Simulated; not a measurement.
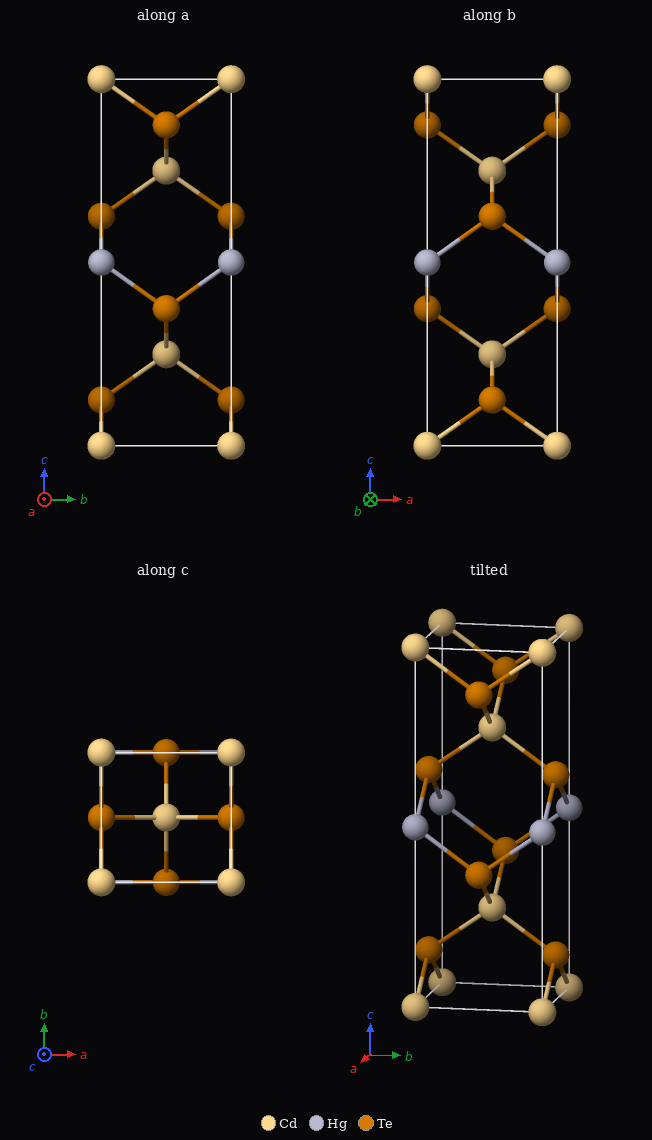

View along the a axis, along the b axis, along the c axis and slightly off an axis, drawn as a ball-and-stick model. The box is the conventional unit cell; atoms on or close to its faces, edges and corners are drawn wherever they repeat.

Lattice parameters: a = 4.6876 Å, b = 4.6876 Å, c = 13.2419 Å, α = 90.000°, β = 90.000°, γ = 90.000°.

Q: Record the structure as a CIF with its space group and independent sites, with free fractional coordinates to two decimals.

A:
```cif
data_structure
_symmetry_space_group_name_H-M 'P -4 m 2'
_symmetry_Int_Tables_number 115
_cell_length_a 4.6876
_cell_length_b 4.6876
_cell_length_c 13.2419
_cell_angle_alpha 90.000
_cell_angle_beta 90.000
_cell_angle_gamma 90.000
_cell_volume 290.98
loop_
_atom_site_label
_atom_site_type_symbol
_atom_site_symmetry_multiplicity
_atom_site_Wyckoff_symbol
_atom_site_fract_x
_atom_site_fract_y
_atom_site_fract_z
_atom_site_occupancy
Cd1 Cd 2 f 0.50 0.50 0.25 1
Cd2 Cd 1 a 0.00 0.00 0.00 1
Hg1 Hg 1 d 0.00 0.00 0.50 1
Te1 Te 2 g 0.00 0.50 0.37 1
Te2 Te 2 g 0.00 0.50 0.88 1
```

Origin of the cell: a structure type filled with these elements by a generator (whether the compound takes this form wasn't checked). A relaxation with DFT PBE, scalar-relativistic, plane waves, PAW gave the geometry drawn.

A run of the PBE cell relaxation behind this (8 atoms in its input) took 78 s (wall time) on 4 threads of Intel Xeon 6975P-C (Granite Rapids), with a peak memory of 1.4 GiB. Launch command: `dft run input.yaml --threads 4 --pin off --max-ram 8192MiB --backend cpu --events-out ev --progress --plain --runs-dir out`. The host was shared, so the time is rough. The program was a development build.
